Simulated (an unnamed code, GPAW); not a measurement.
# Work function of a 9-layer slab of K(100) at several levels

Aim: the work function of both faces of a 9-layer slab of K(100), and its spread over functionals and bases.

Method: unnamed-code plane waves; slab in vacuum with a dipole correction, relaxation, in the first sound run; inputs show where later runs differ, in GPAW 26.7.0 and the unnamed code.

## 1. Set-up

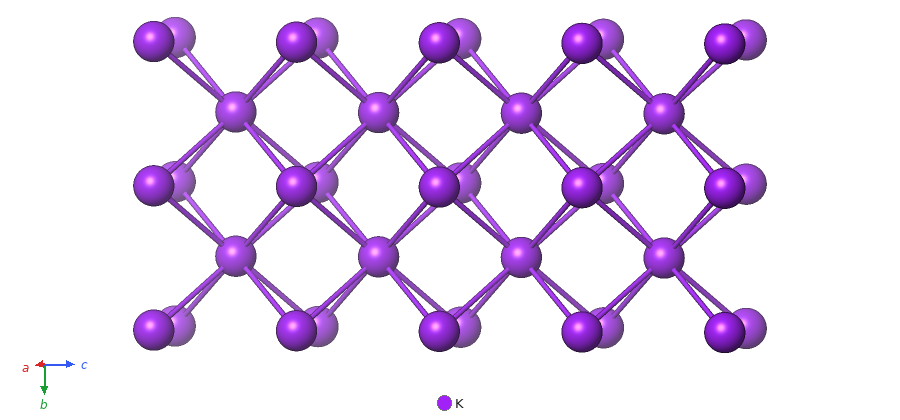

The cell as given, from the side, with the c axis across the page (potassium purple). 1×2×1 cells are drawn. Some periodic images of atoms are drawn too.

The cell holds 9 atoms: 9 K. Cell: a = 5.230 Å, b = 5.230 Å, c = 36.920 Å, α = 90.0°, β = 90.0°, γ = 90.0°. Vacuum lies along c.

## 2. Relaxation

The atoms are relaxed first, since the surface dipole, and with it the work function, follows the positions of the outer layers. The lowest 4 atoms are held at bulk positions and keep their forces.

Contents of input.yaml:

```yaml
crystal:
  lattice:
    - [5.23, 0.0, 0.0]
    - [0.0, 5.23, 0.0]
    - [0.0, 0.0, 36.92]
  atoms:
    - { symbol: K, position: [0.0, 0.0, 0.2166847237] }
    - { symbol: K, position: [0.5, 0.5, 0.2875135428] }
    - { symbol: K, position: [0.0, 0.0, 0.3583423619] }
    - { symbol: K, position: [0.5, 0.5, 0.4291711809] }
    - { symbol: K, position: [0.0, 0.0, 0.5] }
    - { symbol: K, position: [0.5, 0.5, 0.5708288191] }
    - { symbol: K, position: [0.0, 0.0, 0.6416576381] }
    - { symbol: K, position: [0.5, 0.5, 0.7124864572] }
    - { symbol: K, position: [0.0, 0.0, 0.7833152763] }
kpoints:
  mp_grid: { grid: [6, 6, 1] }
hamiltonian:
  xc: pbe
scf:
  occupations: { method: fermi_dirac, width: 0.1 }
efield:
  axis: 3
  dipole_correction: true
  ramp_width: 0.05
relax:
  f_tol: 0.02
  max_steps: 60
  constraints: [{ sites: [0, 1, 2, 3] }]
output:
  write_potential: true
  write_density: true
  volumetric_format: npy
```

Started as:

```console
dft run input.yaml --threads 4 --pin off --max-ram 8192MiB --backend cpu --events-out ev --progress --plain --runs-dir out
```

Numbers of over 12 decimals in the logs are rounded to 6 here.

The log of the run:

```text
Engine: dft, aarch64-unknown-linux-gnu
Pseudopotentials: kind: paw
Pseudopotential: K, paw, valence charge 9, recommended cutoff 420 eV (normal), K.paw
Functional definition: PBE
  parameter kappa = 0.804
  parameter beta = 0.066725
  exchange = pbe_x(kappa = kappa, mu = beta*pi^2/3)
  correlation = pbe_c(beta = beta)
Crystal: 9 atoms, lattice volume = 1009.869 Å³
Basis set: ecut = 420 eV, 19787 PW (Γ), exchange–correlation on 72×72×500 points (8 copies of the dense FFT grid, shifted against one another)
Bands: 50, of which v1, the nominal top of the filled ones, is band 41 counted from 1 (40 counted from 0)
Symmetry: 8 space group operations
k-points: 10 of 36
Non-local potential: K, projectors of the file, l = 0: 3, l = 1: 2, l = 2: 2
PAW form: soft (Blöchl's): semilocal exchange-correlation on the pseudo side does not see the compensation charge
PAW one-centre angular grid: K, 110 points (default); XC on 64 Gauss nodes
Initial density: superposition of atomic densities (neutral atoms: chi_scale 0, normalization atom), corrected by the library's trained network
Initial wavefunctions: pseudopotential atomic-orbital guess
Functional: x = pbe(κ = 0.804, μ = 0.219515), c = pbe(β = 0.066725)
SCF iter   1: F=—  HF=-13839.777083 eV  |F-HF|=—  |Δ(HF+E_count)|=         —  Δρ=3.87e-4  dr2=2.57e-2  ethr=1.77e-3  p=-0.000 e·Å  D=-9.97e-16 V/Å  ΔV_dip=0.00 eV  dr2_dipole=2.19e-7  V_vac-E_F(+/−)=2.26/2.26 eV  ⟨swp⟩=16.5  Hψ=2756  notcnv=0
efield: sawtooth ramp at fractional position 0.9750 (placed from the atoms, in the widest stretch of the axis that holds none; the zero of the levels goes with the place), width 0.0500; the density the first Hamiltonian is built on has a dipole p = -0.000 e·Å; the dipole correction subtracts the counter field D = -9.97e-16 V/Å, which shifts the + side's vacuum level by +0.00 eV against the − side's; the planar-averaged density in the ramp window peaks in size at 2.4e-5 e/Å³
preconditioner: auto → LDOS  [metal: Δε(μ)=0.062 eV  Ē_g=1.785 eV  σ=0.100 eV  W_gap=0.15  n_scr=108 (ndim 8)  ℏωp=3.5 eV  f_vac=0.331  D(μ)=7.54/eV (n_scr^D=12)  β→1.0]
SCF iter   2: F=—  HF=-13839.782772 eV  |F-HF|=—  |Δ(HF+E_count)|=   5.69e-3  Δρ=2.23e-4  dr2=1.33e-3  ethr=3.17e-5  p=0.000 e·Å  D=5.16e-6 V/Å  ΔV_dip=-0.00 eV  dr2_dipole=1.02e-7  V_vac-E_F(+/−)=2.28/2.28 eV  ⟨swp⟩=2.9  Hψ=849  notcnv=0
SCF iter   3: F=—  HF=-13839.782690 eV  |F-HF|=—  |Δ(HF+E_count)|=   8.11e-5  Δρ=2.10e-4  dr2=5.50e-4  ethr=1.65e-6  p=-0.000 e·Å  D=-6.64e-8 V/Å  ΔV_dip=0.00 eV  dr2_dipole=3.98e-9  V_vac-E_F(+/−)=2.27/2.27 eV  ⟨swp⟩=2.1  Hψ=835  notcnv=0
SCF iter   4: F=—  HF=-13839.782543 eV  |F-HF|=—  |Δ(HF+E_count)|=   1.48e-4  Δρ=2.98e-5  dr2=2.35e-5  ethr=6.79e-7  p=-0.000 e·Å  D=-1.92e-7 V/Å  ΔV_dip=0.00 eV  dr2_dipole=7.27e-10  V_vac-E_F(+/−)=2.27/2.27 eV  ⟨swp⟩=2.0  Hψ=813  notcnv=0
iter 5 did not close the SCF: its close was put off for the readings that it lacked (scf_convergence_deferred on its scf_iter line)
SCF iter   5: F=-13839.782546 eV  HF=-13839.782546 eV  |F-HF|=1.92e-7  |Δ(HF+E_count)|=   3.57e-6  Δρ=7.95e-6  dr2=1.96e-6  ethr=2.91e-8  p=-0.000 e·Å  D=-3.69e-7 V/Å  ΔV_dip=0.00 eV  dr2_dipole=6.79e-11  V_vac-E_F(+/−)=2.26/2.26 eV  ⟨swp⟩=2.6  Hψ=875  notcnv=0
SCF iter   6: F=-13839.782547 eV  HF=-13839.782547 eV  |F-HF|=4.09e-8  |Δ(HF+E_count)|=   6.53e-7  Δρ=4.32e-6  dr2=2.64e-7  ethr=2.42e-9  p=-0.000 e·Å  D=-1.15e-7 V/Å  ΔV_dip=0.00 eV  dr2_dipole=6.63e-12  V_vac-E_F(+/−)=2.26/2.26 eV  ⟨swp⟩=9.7  Hψ=4149  notcnv=0
SCF 1 converged in 6 iterations: F = -13839.782547 eV  dr2 = 2.64e-7
  greatest PAW one-centre occupation: 0.988 electrons in one spin orbital (limit 2), on the K atom at site 4 (counted from 0), in its partial waves of l = 0
relax step   1: F+E_penalty+E_count = -13839.78254679 eV  Δ(F+E_penalty+E_count) = +0.000e0 eV  max|allowed force component| = 2.770e-2 eV/Å  Δτ_max = 0.0000 Å  (6 SCF iters, dr2 threshold 1.00e-5 eV, accepted)
Initial density: handed on by an earlier stage of this run
Initial wavefunctions: those handed on with the density
iter 1 solved again at ethr=6.65e-7 eV; its pass at ethr=3.10e-3 eV (dr2=5.39e-4 eV) is discarded
SCF iter   1: F=—  HF=-13839.783464 eV  |F-HF|=—  |Δ(HF+E_count)|=         —  Δρ=5.43e-5  dr2=4.84e-4  ethr=6.65e-7  p=-0.000 e·Å  D=-1.18e-7 V/Å  ΔV_dip=0.00 eV  dr2_dipole=1.64e-4  V_vac-E_F(+/−)=2.26/2.26 eV  ⟨swp⟩=3.0  Hψ=1411  notcnv=0
efield: sawtooth ramp at fractional position 0.9750 (handed on by an earlier solve), width 0.0500; the density the first Hamiltonian is built on has a dipole p = -0.000 e·Å; the dipole correction subtracts the counter field D = -1.18e-7 V/Å, which shifts the + side's vacuum level by +0.00 eV against the − side's; the planar-averaged density in the ramp window peaks in size at 8.3e-6 e/Å³
preconditioner: auto → LDOS  [metal: Δε(μ)=0.067 eV  Ē_g=1.787 eV  σ=0.100 eV  W_gap=0.16  n_scr=108 (ndim 8)  ℏωp=3.5 eV  f_vac=0.331  D(μ)=7.54/eV (n_scr^D=12)  β→1.0]
SCF iter   2: F=—  HF=-13839.783470 eV  |F-HF|=—  |Δ(HF+E_count)|=   6.15e-6  Δρ=3.50e-5  dr2=3.31e-5  ethr=5.97e-7  p=-0.000 e·Å  D=-5.95e-5 V/Å  ΔV_dip=0.00 eV  dr2_dipole=9.77e-6  V_vac-E_F(+/−)=2.26/2.26 eV  ⟨swp⟩=1.2  Hψ=502  notcnv=0
SCF iter   3: F=—  HF=-13839.783231 eV  |F-HF|=—  |Δ(HF+E_count)|=   2.39e-4  Δρ=3.34e-5  dr2=1.11e-5  ethr=4.08e-8  p=-0.000 e·Å  D=-4.12e-5 V/Å  ΔV_dip=0.00 eV  dr2_dipole=1.05e-6  V_vac-E_F(+/−)=2.26/2.26 eV  ⟨swp⟩=2.0  Hψ=934  notcnv=0
SCF iter   4: F=—  HF=-13839.783227 eV  |F-HF|=—  |Δ(HF+E_count)|=   3.76e-6  Δρ=3.00e-6  dr2=2.98e-7  ethr=1.37e-8  p=-0.000 e·Å  D=-2.62e-5 V/Å  ΔV_dip=0.00 eV  dr2_dipole=3.44e-8  V_vac-E_F(+/−)=2.26/2.26 eV  ⟨swp⟩=2.0  Hψ=782  notcnv=0
SCF iter   5: F=-13839.783227 eV  HF=-13839.783227 eV  |F-HF|=2.08e-8  |Δ(HF+E_count)|=   2.09e-7  Δρ=1.83e-6  dr2=5.07e-8  ethr=1.23e-10  p=-0.000 e·Å  D=-5.12e-7 V/Å  ΔV_dip=0.00 eV  dr2_dipole=2.43e-10  V_vac-E_F(+/−)=2.26/2.26 eV  ⟨swp⟩=11.0  Hψ=3384  notcnv=0
SCF 2 converged in 5 iterations: F = -13839.783227 eV  dr2 = 5.07e-8
relax step   2: F+E_penalty+E_count = -13839.78322721 eV  Δ(F+E_penalty+E_count) = -6.804e-4 eV  max|allowed force component| = 2.525e-2 eV/Å  Δτ_max = 0.0298 Å  (5 SCF iters, accepted)
SCF iter   1: F=—  HF=-13839.785863 eV  |F-HF|=—  |Δ(HF+E_count)|=         —  Δρ=3.43e-4  dr2=2.15e-2  ethr=2.28e-4  p=-0.000 e·Å  D=-5.03e-7 V/Å  ΔV_dip=0.00 eV  dr2_dipole=1.67e-7  V_vac-E_F(+/−)=2.26/2.26 eV  ⟨swp⟩=4.4  Hψ=1435  notcnv=0
[...]
SCF 3 converged in 8 iterations: F = -13839.786219 eV  dr2 = 6.52e-9
  greatest PAW one-centre occupation: 0.988 electrons in one spin orbital (limit 2), on the K atom at site 2 (counted from 0), in its partial waves of l = 0
relax step   3: F+E_penalty+E_count = -13839.78621854 eV  Δ(F+E_penalty+E_count) = -2.991e-3 eV  max|allowed force component| = 8.075e-3 eV/Å  Δτ_max = 0.1931 Å  (8 SCF iters, accepted)
[...]
relax step   4: F+E_penalty+E_count = -13839.78713729 eV  Δ(F+E_penalty+E_count) = -9.188e-4 eV  max|allowed force component| = 4.188e-3 eV/Å  Δτ_max = 0.1728 Å  (8 SCF iters, accepted)
SCF iter   1: F=—  HF=-13839.787401 eV  |F-HF|=—  |Δ(HF+E_count)|=         —  Δρ=5.88e-5  dr2=8.47e-4  ethr=9.21e-6  p=0.001 e·Å  D=1.08e-4 V/Å  ΔV_dip=-0.00 eV  dr2_dipole=1.96e-4  V_vac-E_F(+/−)=2.26/2.26 eV  ⟨swp⟩=3.0  Hψ=844  notcnv=0
efield: sawtooth ramp at fractional position 0.9750 (handed on by an earlier solve), width 0.0500; the density the first Hamiltonian is built on has a dipole p = 0.001 e·Å; the dipole correction subtracts the counter field D = 1.08e-4 V/Å, which shifts the + side's vacuum level by -0.00 eV against the − side's; the planar-averaged density in the ramp window peaks in size at 1.6e-5 e/Å³
preconditioner: auto → LDOS  [metal: Δε(μ)=0.041 eV  Ē_g=1.775 eV  σ=0.100 eV  W_gap=0.10  n_scr=108 (ndim 8)  ℏωp=3.5 eV  f_vac=0.320  D(μ)=7.56/eV (n_scr^D=12)  β→1.0]
SCF iter   2: F=—  HF=-13839.787421 eV  |F-HF|=—  |Δ(HF+E_count)|=   2.00e-5  Δρ=4.73e-5  dr2=1.04e-3  ethr=1.05e-6  p=0.001 e·Å  D=1.39e-4 V/Å  ΔV_dip=-0.01 eV  dr2_dipole=1.18e-3  V_vac-E_F(+/−)=2.26/2.26 eV  ⟨swp⟩=1.0  Hψ=580  notcnv=0
SCF iter   3: F=—  HF=-13839.787412 eV  |F-HF|=—  |Δ(HF+E_count)|=   8.43e-6  Δρ=1.36e-5  dr2=1.95e-4  ethr=1.05e-6  p=0.000 e·Å  D=8.92e-5 V/Å  ΔV_dip=-0.00 eV  dr2_dipole=2.18e-4  V_vac-E_F(+/−)=2.26/2.26 eV  ⟨swp⟩=1.0  Hψ=500  notcnv=0
SCF iter   4: F=—  HF=-13839.787410 eV  |F-HF|=—  |Δ(HF+E_count)|=   2.07e-6  Δρ=2.34e-5  dr2=9.71e-6  ethr=2.41e-7  p=0.000 e·Å  D=6.88e-5 V/Å  ΔV_dip=-0.00 eV  dr2_dipole=6.44e-6  V_vac-E_F(+/−)=2.26/2.26 eV  ⟨swp⟩=1.1  Hψ=501  notcnv=0
SCF iter   5: F=—  HF=-13839.787187 eV  |F-HF|=—  |Δ(HF+E_count)|=   2.23e-4  Δρ=2.72e-6  dr2=4.25e-6  ethr=1.20e-8  p=0.000 e·Å  D=7.92e-5 V/Å  ΔV_dip=-0.00 eV  dr2_dipole=5.32e-6  V_vac-E_F(+/−)=2.26/2.26 eV  ⟨swp⟩=2.0  Hψ=825  notcnv=0
SCF iter   6: F=—  HF=-13839.787187 eV  |F-HF|=—  |Δ(HF+E_count)|=   9.11e-9  Δρ=1.53e-6  dr2=9.95e-7  ethr=5.25e-9  p=0.001 e·Å  D=1.12e-4 V/Å  ΔV_dip=-0.00 eV  dr2_dipole=1.12e-6  V_vac-E_F(+/−)=2.26/2.26 eV  ⟨swp⟩=1.1  Hψ=501  notcnv=0
SCF iter   7: F=—  HF=-13839.787187 eV  |F-HF|=—  |Δ(HF+E_count)|=   1.47e-8  Δρ=6.06e-7  dr2=3.93e-7  ethr=1.23e-9  p=0.001 e·Å  D=1.12e-4 V/Å  ΔV_dip=-0.00 eV  dr2_dipole=4.46e-7  V_vac-E_F(+/−)=2.26/2.26 eV  ⟨swp⟩=1.1  Hψ=501  notcnv=0
SCF iter   8: F=-13839.787187 eV  HF=-13839.787187 eV  |F-HF|=3.23e-8  |Δ(HF+E_count)|=   8.01e-9  Δρ=1.61e-7  dr2=1.59e-8  ethr=1.23e-10  p=0.001 e·Å  D=1.11e-4 V/Å  ΔV_dip=-0.00 eV  dr2_dipole=1.66e-8  V_vac-E_F(+/−)=2.26/2.26 eV  ⟨swp⟩=9.0  Hψ=3153  notcnv=0
WARN: efield: at this solve's end the planar-averaged density reaches 1.70e-5 e/Å³ inside the ramp window [0.9479, 0.0521] (bound 1e-5 e/Å³); the window's nearer edge stands 5.66 Å from this solve's nearest atom along the axis. Its work functions, free energy, forces, stress, dipole, levels and responses can be off, and this figure does not tell by how much. A short vacuum, a low `basis.ecutwfc` or `basis.ecutrho_ratio` and negative occupations (`scf.occupations.method`) can put density there. See the manual's quickstart, § The vacuum guard
SCF 5 converged in 8 iterations: F = -13839.787187 eV  dr2 = 1.59e-8
relax step   5: F+E_penalty+E_count = -13839.78718710 eV  Δ(F+E_penalty+E_count) = -4.980e-5 eV  max|allowed force component| = 1.337e-3 eV/Å  Δτ_max = 0.0300 Å  (8 SCF iters, accepted)
NSCF: frozen V_eff on 10 k-points
the band table was solved once a step of the walk had ended and its energy, with any forces and stress, was formed, with the checks that follow a solve (2588 applications of the Hamiltonian). They found nothing against the state; the energy, forces and stress were not computed again (output.eigenvalues in the input reference)
WARN: The output density's exchange-correlation potential varies sharply where the density is thin. Do not read a vacuum level from v_tot or v_xc, or from such a field of the output density. On a cell that repeats whose density bears no net charge and no dipole along the vacuum's axis use v_es (v_loc + v_h of the components); under efield.dipole_correction with no amplitude use v_es + v_field, which holds any externa [...]
SCF converged after 8 iterations
Free energy (F): -13839.787187 eV
Harris-Foulkes:  -13839.787187 eV  (|F-HF|=3.23e-8)
Internal energy: -13839.545423 eV  (E = F + TS)
E sigma→0 (E₀):  -13839.666305 eV
Entropy (-TS):   -0.241764 eV (-26.863 meV/atom)
Fermi energy:    0.410977 eV
Dipole field:    D = 0.000034 V/Å  (p = 0.000189 e·Å, saw-weighted, corrected)
Work function:   Φ+ = 2.2587 eV   Φ− = 2.2602 eV
Levels:          The Fermi level and band energies are counted from a zero that moves with the ramp; work functions are not
Vacuum region:   at the solve's end the planar-averaged density reaches 1.70e-5 e/Å³ inside the ramp window [0.9479, 0.0521] (bound 1e-5 e/Å³)
--- Per-component energies (eV) ---
  E_band       = -1399.104396
  E_kinetic    = 2269.379969
  E_local      = -23397.640284  (includes V_loc(G=0)·N_el)
  E_nonlocal   = 116.401245
  E_hartree    = 10669.738034
  E_xc         = -1203.322257
  E_vxc        = -1466.693770  (∫ρ·V_xc dr)
  E_paw        = -7036.599716  (= ΣΔE_a)
  E_vpaw       = -260.028131  (= ΣTr[D̂ρ^β])
  E_aug_tail   = -0.000030  (compensation charges beyond the density's cutoff)
  E_efield     = 0.000000  (sawtooth field / dipole correction)
  E_vefield    = -0.000363  (∫n·V_field dr)
  E_ewald      = 4742.497617
  E_smearing   = -0.241764  (= −TS)
  E_closure    = -0.000000  (closes the sum)
  Σ components = -13839.787187   (vs F -13839.787187, Δ=0.00e0)
--- Forces (eV/Å), atoms counted from 1 ---
  atom   1  K     -0.00000000     0.00000000    -0.02806058
  atom   2  K      0.00000000     0.00000000     0.01320477
  atom   3  K      0.00000000     0.00000000    -0.00743831
  atom   4  K      0.00000000     0.00000000     0.02126939
  atom   5  K      0.00000000     0.00000000     0.00023087
  atom   6  K      0.00000000     0.00000000     0.00046846
  atom   7  K     -0.00000000     0.00000000     0.00042699
  atom   8  K      0.00000000     0.00000000     0.00124101
  atom   9  K      0.00000000     0.00000000    -0.00133695
  max |Σ_I F_I| component: 5.64e-6 eV/Å
--- Band table (eV; the first three rows and the last of 10) ---
  k-point 0: bands = [... 37 lower, -1.5229, -1.2301, -0.8488, -0.3774, 0.1419, 0.6713, 1.1857, 1.6507, ... 5 higher]
  k-point 1: bands = [... 37 lower, -1.3505, -1.0619, -0.6858, -0.2207, 0.2919, 0.8135, 1.3154, 1.6920, ... 5 higher]
  k-point 2: bands = [... 37 lower, -0.8484, -0.5722, -0.2128, 0.2315, 0.7202, 0.7843, 0.9232, 1.1523, ... 5 higher]
  k-point 9: bands = [... 37 lower, 0.9591, 1.0998, 1.1471, 1.1699, 1.1699, 1.2603, 1.2603, 1.3663, ... 5 higher]
--- Relaxed structure (5 steps of the walk, 5 accepted, 0 SCFs on fresh bases) ---
  F+E_penalty+E_count = -13839.78718710 eV   max|allowed force component| = 1.337e-3 eV/Å
  atoms:
    - { symbol: K, position: [0.0, 0.0, 0.2166847237] }
    - { symbol: K, position: [0.5, 0.5, 0.287514] }
    - { symbol: K, position: [0.0, 0.0, 0.3583423619] }
    - { symbol: K, position: [0.5, 0.5, 0.429171] }
    - { symbol: K, position: [0, 0.0, 0.502100] }
    - { symbol: K, position: [0.5, 0.5, 0.574919] }
    - { symbol: K, position: [0, 0.0, 0.648248] }
    - { symbol: K, position: [0.5, 0.5, 0.720515] }
    - { symbol: K, position: [0, 0.0, 0.794737] }
```

Wall time 57 s (4 threads of Arm Neoverse V1, shared host); peak memory 1.4 GiB; 3.7 min of CPU time.

Step by step:

```csv
step,energy less that of the first step (eV),largest force component (eV/Å)
1,0.0000,0.0277
2,-0.0007,0.0253
3,-0.0037,0.0081
4,-0.0046,0.0042
5,-0.0046,0.0013
```

The run keeps the 8 symmetry operations that it works with, so distortions that break them were not tested.

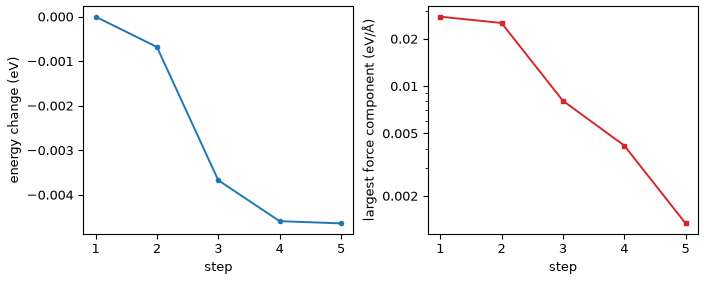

Energy and largest force along the relaxation.

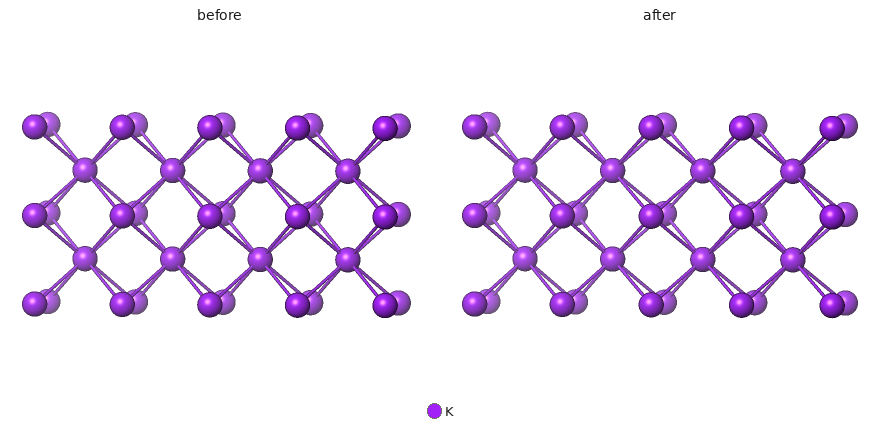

The structure before and after the relaxation, drawn at the same scale.

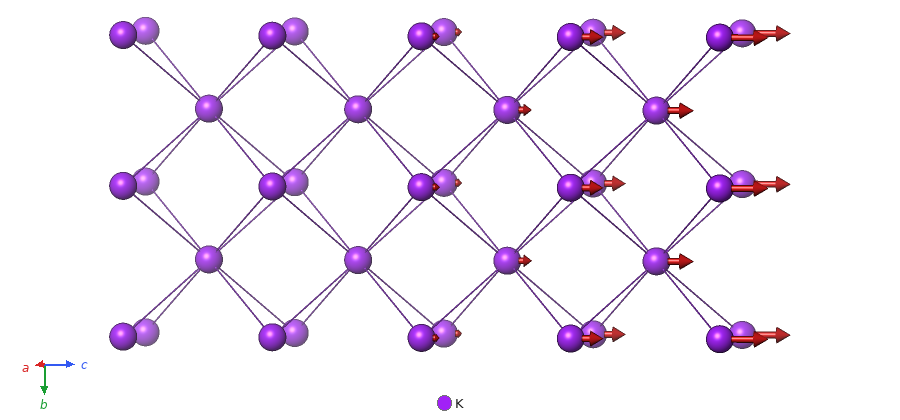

Displacements in the relaxation, exaggerated; the longest in the cell stands for 0.42 Å. 1×2×1 cells are drawn. Some periodic images of atoms are drawn too.

The atoms that moved most (Å):

```csv
atom,dx,dy,dz,length
K9,0.000,0.000,0.422,0.422
K8,0.000,0.000,0.296,0.296
K7,0.000,0.000,0.243,0.243
K6,0.000,0.000,0.151,0.151
K5,0.000,0.000,0.078,0.078
```

This step gave:

| Property | Result |
| --- | --- |
| free energy | -13839.7872 eV |
| smearing term TS | 0.2418 eV |
| symmetry operations | 8 |
| upper work function | 2.259 eV |
| lower work function | 2.260 eV |
| dipole along the normal | 1.89e-4 e·Å |
| dipole field | 3.39e-5 V/Å |
| vacuum level above | 2.670 eV |
| vacuum level below | 2.671 eV |

The electrostatic potential energy of an electron (with the applied field's), less the Fermi level, planar mean oscillates, so the rows of the table below give means over windows of 2.66 Å about each position, cut where the curve ends. Its maxima inside the range that stand out by 2 % of the span (Å: eV): 9.3: 0.920, 12.0: 0.917, 14.5: 0.898, 17.1: 1.02, 19.9: 1.01, 22.6: 1.03, 25.3: 0.981, 27.9: 1.09. Its minima: 8.0: -2.80, 10.6: -2.63, 13.3: -2.62, 15.8: -2.65, 18.6: -2.59, 21.3: -2.64, 23.9: -2.63, 26.6: -2.62, 29.4: -2.78.

Electrostatic potential energy of an electron (with the applied field's), less the Fermi level, planar mean against z; means over each step:

```csv
z (Å),"electrostatic potential energy of an electron (with the applied field's), less the Fermi level, planar mean (eV)"
1.33,2.26
3.99,2.23
6.65,0.648
9.31,-0.744
11.97,-0.708
14.63,-0.722
17.29,-0.560
19.95,-0.573
22.61,-0.547
25.27,-0.614
27.93,-0.498
30.59,0.455
33.25,2.22
35.91,2.26
```

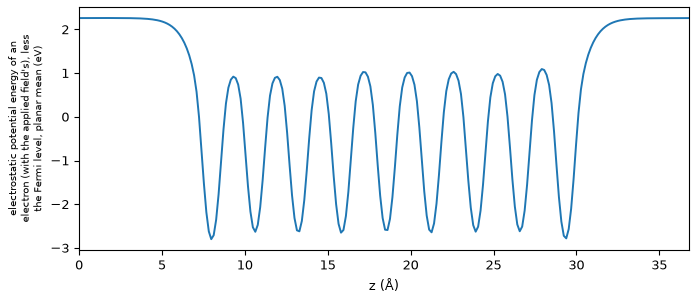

Electrostatic potential energy of an electron (with the applied field's), less the Fermi level, planar mean, plotted against z.

[end of part 1 of 3]

[Logs are printed without paths, hosts, clocks, repeated set-up lines and the standing remarks that a program may print on its own settings, such as how far it seeks lower states.]

[Hosts, paths, dates, database ids (printed as entryN), source tags and the programs' standing remarks are cut or masked in the printed files.]
